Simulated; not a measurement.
## Cs on Cu(111): change of the work function

Wanted: Δφ(θ) for Cs/Cu(111), starting from the hcp site.

Method: plane-wave DFT, PBE, built-in PAW.

**1. The starting structure**

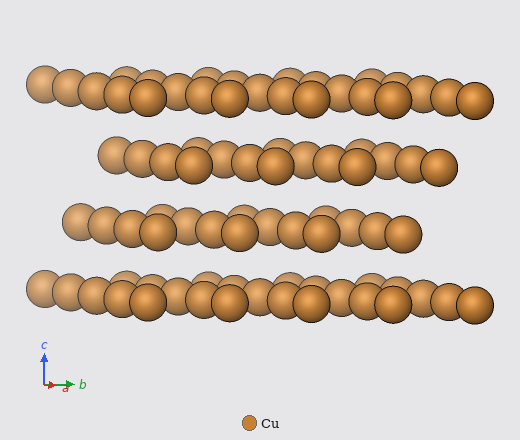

The starting structure, seen from the side, with the c axis up (copper orange). 4×4×1 cells are drawn. Some periodic images of atoms are drawn too.

The cell holds 4 atoms: 4 Cu. Its edges and angles: a = 2.553 Å, b = 2.553 Å, c = 24.253 Å, α = 90.0°, β = 90.0°, γ = 60.0°. Vacuum lies along c.

**2. The clean slab**

The bare slab comes first, as the zero from which every change is counted. The two lowest layers are held at bulk places and the upper ones relax. The dipole correction removes the false field that a one-sided slab makes across the periodic vacuum, so each face gets a flat vacuum level of its own.

input.yaml reads:

```yaml
crystal:
  lattice:
    - [2.5526554801, 0.0, 0.0]
    - [1.27632774, 2.2106644929, 0.0]
    - [0.0, 0.0, 24.2527034153]
  atoms:
    - { symbol: Cu, position: [0.0, 0.0, 0.3710926508] }
    - { symbol: Cu, position: [0.3333333333, 0.3333333333, 0.4570308836] }
    - { symbol: Cu, position: [0.6666666667, 0.6666666667, 0.5429691164] }
    - { symbol: Cu, position: [0.0, 0.0, 0.6289073492] }
kpoints:
  mp_grid: { grid: [13, 13, 1] }
hamiltonian:
  xc: pbe
scf:
  occupations: { method: fermi_dirac, width: 0.1 }
  convergence: { dr2_threshold: 1.0e-08 }
efield:
  axis: 3
  dipole_correction: true
  ramp_position: 0.97
  ramp_width: 0.06
relax:
  f_tol: 0.02
  max_steps: 60
  constraints: [{ sites: [0, 1] }]
output:
  write_potential: true
  write_density: true
  volumetric_format: npy
```

On the command line:

```sh
> dft run input.yaml --threads 4 --pin off --max-ram 12288MiB --backend cpu --events-out ev --progress --plain --runs-dir out
```

Numbers of over 12 decimals in the logs are rounded to 6 here.

Log:

```text
Engine: dft, aarch64-unknown-linux-gnu
Pseudopotentials: kind: paw
Pseudopotential: Cu, paw, valence charge 19, recommended cutoff 420 eV (normal), Cu.paw
Functional definition: PBE
  parameter kappa = 0.804
  parameter beta = 0.066725
  exchange = pbe_x(kappa = kappa, mu = beta*pi^2/3)
  correlation = pbe_c(beta = beta)
Crystal: 4 atoms, lattice volume = 136.860 Å³
Basis set: ecut = 420 eV, 2739 PW (Γ), exchange–correlation on 36×36×360 points (8 copies of the dense FFT grid, shifted against one another)
Bands: 46, of which v1, the nominal top of the filled ones, is band 38 counted from 1 (37 counted from 0)
Symmetry: 6 space group operations
k-points: 21 of 169 (time reversal used)
Non-local potential: Cu, projectors of the file, l = 0: 3, l = 1: 2, l = 2: 3, l = 3: 1
PAW form: soft (Blöchl's): semilocal exchange-correlation on the pseudo side does not see the compensation charge
PAW one-centre angular grid: Cu, 590 points (default); XC on 64 Gauss nodes
Initial density: superposition of atomic densities (neutral atoms: chi_scale 0, normalization atom), corrected by the library's trained network
Initial wavefunctions: pseudopotential atomic-orbital guess
Functional: x = pbe(κ = 0.804, μ = 0.219515), c = pbe(β = 0.066725)
SCF iter   1: F=—  HF=-26499.775584 eV  |F-HF|=—  |Δ(HF+E_count)|=         —  Δρ=1.58e-3  dr2=3.12e-2  ethr=1.77e-3  p=0.000 e·Å  D=5.28e-14 V/Å  ΔV_dip=-0.00 eV  dr2_dipole=7.11e-8  V_vac-E_F(+/−)=4.76/4.76 eV  ⟨swp⟩=8.6  Hψ=4268  notcnv=0  defer=14
efield: sawtooth ramp at fractional position 0.9700 (set: `efield.ramp_position`, or a place that a band, a saddle search or an elastic batch's reference lends), width 0.0600; the density the first Hamiltonian is built on has a dipole p = 0.000 e·Å; the dipole correction subtracts the counter field D = 5.28e-14 V/Å, which shifts the + side's vacuum level by -0.00 eV against the − side's; the planar-averaged density in the ramp window peaks in size at 4.1e-5 e/Å³
preconditioner: auto → LDOS  [metal: Δε(μ)=0.060 eV  Ē_g=8.396 eV  σ=0.100 eV  W_gap=0.15  n_scr=18 (ndim 8)  ℏωp=21.1 eV  f_vac=0.614  D(μ)=1.58/eV (n_scr^D=10)  β→1.0]
SCF iter   2: F=—  HF=-26499.778994 eV  |F-HF|=—  |Δ(HF+E_count)|=   3.41e-3  Δρ=3.28e-3  dr2=1.06e-2  ethr=4.11e-5  p=-0.000 e·Å  D=-2.36e-5 V/Å  ΔV_dip=0.00 eV  dr2_dipole=7.07e-8  V_vac-E_F(+/−)=4.82/4.82 eV  ⟨swp⟩=2.8  Hψ=1892  notcnv=0  defer=27
SCF iter   3: F=—  HF=-26499.777029 eV  |F-HF|=—  |Δ(HF+E_count)|=   1.96e-3  Δρ=5.15e-4  dr2=3.62e-4  ethr=1.39e-5  p=-0.000 e·Å  D=-7.60e-6 V/Å  ΔV_dip=0.00 eV  dr2_dipole=4.85e-8  V_vac-E_F(+/−)=4.81/4.81 eV  ⟨swp⟩=2.0  Hψ=1367  notcnv=0  defer=27
SCF iter   4: F=—  HF=-26499.777128 eV  |F-HF|=—  |Δ(HF+E_count)|=   9.89e-5  Δρ=6.34e-4  dr2=5.50e-4  ethr=4.76e-7  p=-0.000 e·Å  D=-2.31e-6 V/Å  ΔV_dip=0.00 eV  dr2_dipole=1.34e-9  V_vac-E_F(+/−)=4.81/4.81 eV  ⟨swp⟩=3.0  Hψ=1979  notcnv=0  defer=27
SCF iter   5: F=—  HF=-26499.777115 eV  |F-HF|=—  |Δ(HF+E_count)|=   1.31e-5  Δρ=1.85e-4  dr2=2.94e-5  ethr=4.76e-7  p=0.000 e·Å  D=7.81e-7 V/Å  ΔV_dip=-0.00 eV  dr2_dipole=9.29e-13  V_vac-E_F(+/−)=4.82/4.82 eV  ⟨swp⟩=2.0  Hψ=1418  notcnv=0  defer=27
SCF iter   6: F=—  HF=-26499.777120 eV  |F-HF|=—  |Δ(HF+E_count)|=   4.55e-6  Δρ=1.11e-4  dr2=1.11e-5  ethr=3.87e-8  p=0.000 e·Å  D=5.91e-7 V/Å  ΔV_dip=-0.00 eV  dr2_dipole=4.01e-11  V_vac-E_F(+/−)=4.82/4.82 eV  ⟨swp⟩=2.9  Hψ=1794  notcnv=0  defer=27
SCF iter   7: F=—  HF=-26499.777126 eV  |F-HF|=—  |Δ(HF+E_count)|=   6.69e-6  Δρ=4.02e-5  dr2=1.75e-6  ethr=1.46e-8  p=0.000 e·Å  D=3.53e-7 V/Å  ΔV_dip=-0.00 eV  dr2_dipole=1.93e-11  V_vac-E_F(+/−)=4.82/4.82 eV  ⟨swp⟩=2.3  Hψ=1196  notcnv=0  defer=27
SCF iter   8: F=—  HF=-26499.777115 eV  |F-HF|=—  |Δ(HF+E_count)|=   1.12e-5  Δρ=4.60e-6  dr2=7.10e-8  ethr=2.30e-9  p=0.000 e·Å  D=1.59e-7 V/Å  ΔV_dip=-0.00 eV  dr2_dipole=1.71e-12  V_vac-E_F(+/−)=4.82/4.82 eV  ⟨swp⟩=2.0  Hψ=1332  notcnv=0  defer=27
SCF iter   9: F=-26499.777115 eV  HF=-26499.777115 eV  |F-HF|=5.18e-8  |Δ(HF+E_count)|=   1.04e-7  Δρ=1.82e-6  dr2=5.69e-9  ethr=1.32e-11  p=-0.000 e·Å  D=-1.14e-7 V/Å  ΔV_dip=0.00 eV  dr2_dipole=6.26e-13  V_vac-E_F(+/−)=4.82/4.82 eV  ⟨swp⟩=8.0  Hψ=6957  notcnv=0
SCF 1 converged in 9 iterations: F = -26499.777115 eV  dr2 = 5.69e-9
  greatest PAW one-centre occupation: 1.000 electrons in one spin orbital (limit 2), on the Cu atom at site 0 (counted from 0), in its partial waves of l = 0
relax step   1: F+E_penalty+E_count = -26499.77711533 eV  Δ(F+E_penalty+E_count) = +0.000e0 eV  max|allowed force component| = 4.533e-2 eV/Å  Δτ_max = 0.0000 Å  (9 SCF iters, accepted)
Initial density: handed on by an earlier stage of this run
Initial wavefunctions: those handed on with the density
iter 1 solved again at ethr=1.62e-7 eV; its pass at ethr=3.10e-3 eV (dr2=1.23e-4 eV) is discarded
SCF iter   1: F=—  HF=-26499.777328 eV  |F-HF|=—  |Δ(HF+E_count)|=         —  Δρ=4.21e-4  dr2=1.23e-4  ethr=1.62e-7  p=0.000 e·Å  D=1.89e-7 V/Å  ΔV_dip=-0.00 eV  dr2_dipole=4.28e-7  V_vac-E_F(+/−)=4.82/4.82 eV  ⟨swp⟩=2.8  Hψ=3048  notcnv=0  defer=34
efield: sawtooth ramp at fractional position 0.9700 (set: `efield.ramp_position`, or a place that a band, a saddle search or an elastic batch's reference lends), width 0.0600; the density the first Hamiltonian is built on has a dipole p = 0.000 e·Å; the dipole correction subtracts the counter field D = 1.89e-7 V/Å, which shifts the + side's vacuum level by -0.00 eV against the − side's; the planar-averaged density in the ramp window peaks in size at 2.7e-5 e/Å³
preconditioner: auto → LDOS  [metal: Δε(μ)=0.061 eV  Ē_g=8.474 eV  σ=0.100 eV  W_gap=0.15  n_scr=18 (ndim 8)  ℏωp=21.1 eV  f_vac=0.614  D(μ)=1.59/eV (n_scr^D=10)  β→1.0]
SCF iter   2: F=—  HF=-26499.777285 eV  |F-HF|=—  |Δ(HF+E_count)|=   4.29e-5  Δρ=2.68e-4  dr2=9.86e-5  ethr=1.62e-7  p=0.000 e·Å  D=2.08e-4 V/Å  ΔV_dip=-0.01 eV  dr2_dipole=1.31e-5  V_vac-E_F(+/−)=4.82/4.82 eV  ⟨swp⟩=2.0  Hψ=1652  notcnv=0  defer=34
SCF iter   3: F=—  HF=-26499.777283 eV  |F-HF|=—  |Δ(HF+E_count)|=   1.87e-6  Δρ=3.14e-4  dr2=8.63e-5  ethr=1.30e-7  p=-0.000 e·Å  D=-5.57e-5 V/Å  ΔV_dip=0.00 eV  dr2_dipole=2.88e-6  V_vac-E_F(+/−)=4.82/4.82 eV  ⟨swp⟩=2.0  Hψ=1696  notcnv=0  defer=34
SCF iter   4: F=—  HF=-26499.777271 eV  |F-HF|=—  |Δ(HF+E_count)|=   1.21e-5  Δρ=9.15e-5  dr2=8.40e-6  ethr=1.14e-7  p=-0.000 e·Å  D=-2.48e-5 V/Å  ΔV_dip=0.00 eV  dr2_dipole=4.91e-7  V_vac-E_F(+/−)=4.82/4.82 eV  ⟨swp⟩=2.2  Hψ=1252  notcnv=0  defer=34
SCF iter   5: F=—  HF=-26499.777278 eV  |F-HF|=—  |Δ(HF+E_count)|=   6.63e-6  Δρ=4.40e-5  dr2=1.80e-6  ethr=1.10e-8  p=0.000 e·Å  D=2.79e-6 V/Å  ΔV_dip=-0.00 eV  dr2_dipole=1.26e-7  V_vac-E_F(+/−)=4.82/4.82 eV  ⟨swp⟩=2.1  Hψ=1358  notcnv=0  defer=34
SCF iter   6: F=—  HF=-26499.777277 eV  |F-HF|=—  |Δ(HF+E_count)|=   3.73e-7  Δρ=8.51e-6  dr2=1.31e-7  ethr=2.36e-9  p=-0.000 e·Å  D=-1.83e-6 V/Å  ΔV_dip=0.00 eV  dr2_dipole=2.67e-8  V_vac-E_F(+/−)=4.82/4.82 eV  ⟨swp⟩=2.0  Hψ=1389  notcnv=0  defer=34
SCF iter   7: F=-26499.777278 eV  HF=-26499.777277 eV  |F-HF|=4.39e-8  |Δ(HF+E_count)|=   1.10e-7  Δρ=1.99e-6  dr2=5.45e-9  ethr=1.32e-11  p=-0.000 e·Å  D=-8.46e-7 V/Å  ΔV_dip=0.00 eV  dr2_dipole=9.20e-10  V_vac-E_F(+/−)=4.82/4.82 eV  ⟨swp⟩=8.7  Hψ=7290  notcnv=0
SCF 2 converged in 7 iterations: F = -26499.777278 eV  dr2 = 5.45e-9
relax step   2: F+E_penalty+E_count = -26499.77727754 eV  Δ(F+E_penalty+E_count) = -1.622e-4 eV  max|allowed force component| = 2.714e-2 eV/Å  Δτ_max = 0.0046 Å  (7 SCF iters, accepted)
SCF iter   1: F=—  HF=-26499.777474 eV  |F-HF|=—  |Δ(HF+E_count)|=         —  Δρ=5.59e-4  dr2=2.15e-4  ethr=2.86e-6  p=-0.000 e·Å  D=-4.54e-7 V/Å  ΔV_dip=0.00 eV  dr2_dipole=1.30e-7  V_vac-E_F(+/−)=4.82/4.82 eV  ⟨swp⟩=2.9  Hψ=1965  notcnv=0  defer=34
efield: sawtooth ramp at fractional position 0.9700 (set: `efield.ramp_position`, or a place that a band, a saddle search or an elastic batch's reference lends), width 0.0600; the density the first Hamiltonian is built on has a dipole p = -0.000 e·Å; the dipole correction subtracts the counter field D = -4.54e-7 V/Å, which shifts the + side's vacuum level by +0.00 eV against the − side's; the planar-averaged density in the ramp window peaks in size at 2.7e-5 e/Å³
preconditioner: auto → LDOS  [metal: Δε(μ)=0.062 eV  Ē_g=8.471 eV  σ=0.100 eV  W_gap=0.15  n_scr=18 (ndim 8)  ℏωp=21.1 eV  f_vac=0.613  D(μ)=1.59/eV (n_scr^D=10)  β→1.0]
SCF iter   2: F=—  HF=-26499.777397 eV  |F-HF|=—  |Δ(HF+E_count)|=   7.69e-5  Δρ=3.74e-4  dr2=1.86e-4  ethr=2.83e-7  p=0.000 e·Å  D=2.83e-4 V/Å  ΔV_dip=-0.01 eV  dr2_dipole=2.51e-5  V_vac-E_F(+/−)=4.81/4.82 eV  ⟨swp⟩=2.1  Hψ=1929  notcnv=0  defer=33
SCF iter   3: F=—  HF=-26499.777411 eV  |F-HF|=—  |Δ(HF+E_count)|=   1.41e-5  Δρ=5.40e-4  dr2=2.40e-4  ethr=2.44e-7  p=-0.000 e·Å  D=-9.64e-5 V/Å  ΔV_dip=0.00 eV  dr2_dipole=4.69e-6  V_vac-E_F(+/−)=4.82/4.82 eV  ⟨swp⟩=2.0  Hψ=1749  notcnv=0  defer=33
SCF iter   4: F=—  HF=-26499.777368 eV  |F-HF|=—  |Δ(HF+E_count)|=   4.27e-5  Δρ=1.82e-4  dr2=2.81e-5  ethr=2.44e-7  p=-0.000 e·Å  D=-5.48e-5 V/Å  ΔV_dip=0.00 eV  dr2_dipole=3.95e-7  V_vac-E_F(+/−)=4.82/4.82 eV  ⟨swp⟩=2.0  Hψ=1282  notcnv=0  defer=33
SCF iter   5: F=—  HF=-26499.777374 eV  |F-HF|=—  |Δ(HF+E_count)|=   5.96e-6  Δρ=9.67e-5  dr2=7.63e-6  ethr=3.70e-8  p=0.000 e·Å  D=1.06e-5 V/Å  ΔV_dip=-0.00 eV  dr2_dipole=2.19e-7  V_vac-E_F(+/−)=4.82/4.82 eV  ⟨swp⟩=2.0  Hψ=1328  notcnv=0  defer=33
SCF iter   6: F=—  HF=-26499.777361 eV  |F-HF|=—  |Δ(HF+E_count)|=   1.31e-5  Δρ=2.58e-5  dr2=7.02e-7  ethr=1.00e-8  p=0.000 e·Å  D=8.17e-6 V/Å  ΔV_dip=-0.00 eV  dr2_dipole=6.33e-8  V_vac-E_F(+/−)=4.82/4.82 eV  ⟨swp⟩=2.1  Hψ=1360  notcnv=0  defer=33
SCF iter   7: F=-26499.777361 eV  HF=-26499.777361 eV  |F-HF|=8.74e-8  |Δ(HF+E_count)|=   6.52e-8  Δρ=3.14e-6  dr2=7.38e-9  ethr=1.32e-11  p=0.000 e·Å  D=1.14e-5 V/Å  ΔV_dip=-0.00 eV  dr2_dipole=4.38e-10  V_vac-E_F(+/−)=4.82/4.82 eV  ⟨swp⟩=9.1  Hψ=7755  notcnv=0
SCF 3 converged in 7 iterations: F = -26499.777361 eV  dr2 = 7.38e-9
relax step   3: F+E_penalty+E_count = -26499.77736100 eV  Δ(F+E_penalty+E_count) = -8.346e-5 eV  max|allowed force component| = 4.977e-4 eV/Å  Δτ_max = 0.0063 Å  (7 SCF iters, accepted)
NSCF: frozen V_eff on 21 k-points
the band table was solved once a step of the walk had ended and its energy, with any forces and stress, was formed, with the checks that follow a solve (5173 applications of the Hamiltonian). They found nothing against the state; the energy, forces and stress were not computed again (output.eigenvalues in the input reference)
WARN: The output density's exchange-correlation potential varies sharply where the density is thin. Do not read a vacuum level from v_tot or v_xc, or from such a field of the output density. On a cell that repeats whose density bears no net charge and no dipole along the vacuum's axis use v_es (v_loc + v_h of the components); under efield.dipole_correction with no amplitude use v_es + v_field, which holds any externa [...]
SCF converged after 7 iterations
Free energy (F): -26499.777361 eV
Harris-Foulkes:  -26499.777361 eV  (|F-HF|=8.74e-8)
Internal energy: -26499.726160 eV  (E = F + TS)
E sigma→0 (E₀):  -26499.751761 eV
Entropy (-TS):   -0.051201 eV (-12.800 meV/atom)
Fermi energy:    2.669712 eV
Dipole field:    D = -0.000023 V/Å  (p = -0.000017 e·Å, saw-weighted, corrected)
Work function:   Φ+ = 4.8204 eV   Φ− = 4.8198 eV
Levels:          The Fermi level and band energies are counted from a zero that moves with the ramp; work functions are not
--- Per-component energies (eV) ---
  E_band       = -2495.306339
  E_kinetic    = 1198.599896
  E_local      = -181314.289420  (includes V_loc(G=0)·N_el)
  E_nonlocal   = 1563.684239
  E_hartree    = 89165.537962
  E_xc         = -355.961963
  E_vxc        = -459.133568  (∫ρ·V_xc dr)
  E_paw        = -6655.744889  (= ΣΔE_a)
  E_vpaw       = -1815.244552  (= ΣTr[D̂ρ^β])
  E_aug_tail   = 0.001088  (compensation charges beyond the density's cutoff)
  E_efield     = 0.000000  (sawtooth field / dipole correction)
  E_vefield    = 0.000009  (∫n·V_field dr)
  E_ewald      = 69898.446928
  E_smearing   = -0.051201  (= −TS)
  E_closure    = 0.000000  (closes the sum)
  Σ components = -26499.777361   (vs F -26499.777361, Δ=0.00e0)
--- Forces (eV/Å), atoms counted from 1 ---
  atom   1  Cu     0.00000000     0.00000000     0.00296101
  atom   2  Cu     0.00000000    -0.00000000    -0.00321329
  atom   3  Cu     0.00000000     0.00000000     0.00049772
  atom   4  Cu    -0.00000000     0.00000000    -0.00020858
  max |Σ_I F_I| component: 3.69e-5 eV/Å
--- Band table (eV; the first three rows and the last of 21) ---
  k-point 0: bands = [... 34 lower, 0.6919, 1.0181, 1.0181, 1.1288, 1.1288, 1.4928, 2.4542, 6.9328, ... 4 higher]
  k-point 1: bands = [... 34 lower, 0.7141, 0.8100, 0.9390, 1.0146, 1.1303, 1.8749, 2.9307, 7.0844, ... 4 higher]
  k-point 2: bands = [... 34 lower, 0.6407, 0.7009, 1.0046, 1.1337, 1.1382, 2.5254, 3.9293, 7.5389, ... 4 higher]
  k-point 20: bands = [... 34 lower, 1.0445, 1.0925, 4.9135, 5.8351, 6.8798, 7.2340, 7.4013, 8.3244, ... 4 higher]
--- Relaxed structure (3 steps of the walk, 3 accepted, 0 SCFs on fresh bases) ---
  F+E_penalty+E_count = -26499.77736100 eV   max|allowed force component| = 4.977e-4 eV/Å
  atoms:
    - { symbol: Cu, position: [0.0, 0.0, 0.3710926508] }
    - { symbol: Cu, position: [0.333333, 0.333333, 0.4570308836] }
    - { symbol: Cu, position: [0.666667, 0.666667, 0.543419] }
    - { symbol: Cu, position: [4.422515979500651e-19, 0, 0.629327] }
```

The job ended after 12 s (4 threads of Arm Neoverse V1, shared host; peak memory 0.47 GiB; 45 s of CPU time).

Step by step:

| step | energy less that of the first step (eV) | largest force component (eV/Å) |
| --- | --- | --- |
| 1 | 0.0000 | 0.0453 |
| 2 | -0.0002 | 0.0271 |
| 3 | -0.0002 | 0.0005 |

The run keeps the 6 symmetry operations that it works with, so distortions that break them were not tested.

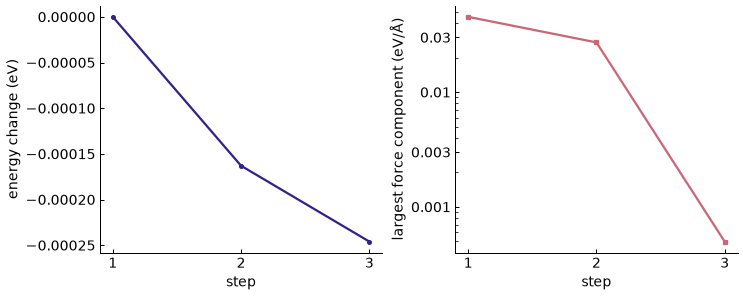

Energy and largest force along the relaxation.

The atoms that moved most (Å):

| atom | dx | dy | dz | length |
| --- | --- | --- | --- | --- |
| Cu3 | 0.000 | 0.000 | 0.011 | 0.011 |
| Cu4 | 0.000 | 0.000 | 0.010 | 0.010 |

Numbers from this step:

```yaml
energy_at_zero_smearing: -26499.7518 eV
work_function_upper_face: 4.820 eV
dipole_along_the_normal: -1.71e-5 e·Å
```

Running mean over 2.084 Å of the planar mean; the ramp of the sawtooth is left out. Table of electron's electrostatic potential energy less the Fermi level by z:

| z (Å) | electron's electrostatic potential energy less the Fermi level (eV) |
| --- | --- |
| 3 | 4.82 |
| 4 | 4.82 |
| 5 | 4.82 |
| 6 | 4.77 |
| 7 | 4.15 |
| 8 | -2.68 |
| 9 | -8.46 |
| 10 | -8.74 |
| 11 | -8.84 |
| 12 | -8.74 |
| 13 | -8.84 |
| 14 | -8.78 |
| 15 | -8.62 |
| 16 | -5.26 |
| 17 | 3.42 |
| 18 | 4.72 |
| 19 | 4.81 |
| 20 | 4.82 |
| 21 | 4.82 |

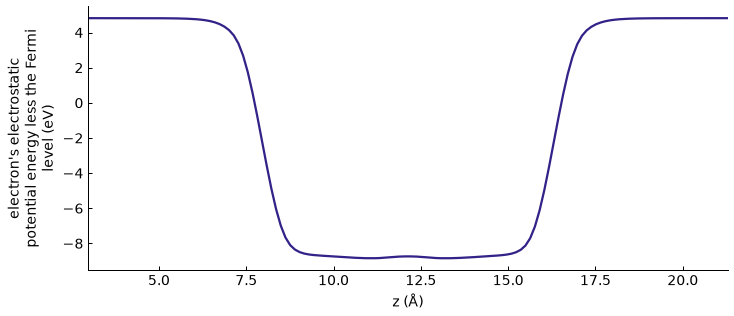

Electron's electrostatic potential energy less the Fermi level, plotted against z.

The relaxation took 3 steps and lowered the energy by 2.5e-4 eV; the largest force on the free atoms ends at 5.0e-4 eV/Å.

The work function of the upper face is 4.82 eV.

[end of part 1 of 5]

[Logs are printed without paths, hosts, clocks, repeated set-up lines and the standing remarks that a program may print on its own settings, such as how far it seeks lower states.]

[Hosts, paths, dates, database ids (printed as entryN), source tags and the programs' standing remarks are cut or masked in the printed files.]

[Maps of the electrostatic potential energy from the program leave out the sawtooth potential of an applied field or a dipole correction, so their vacuum need not be flat; planar profiles and work functions include it.]
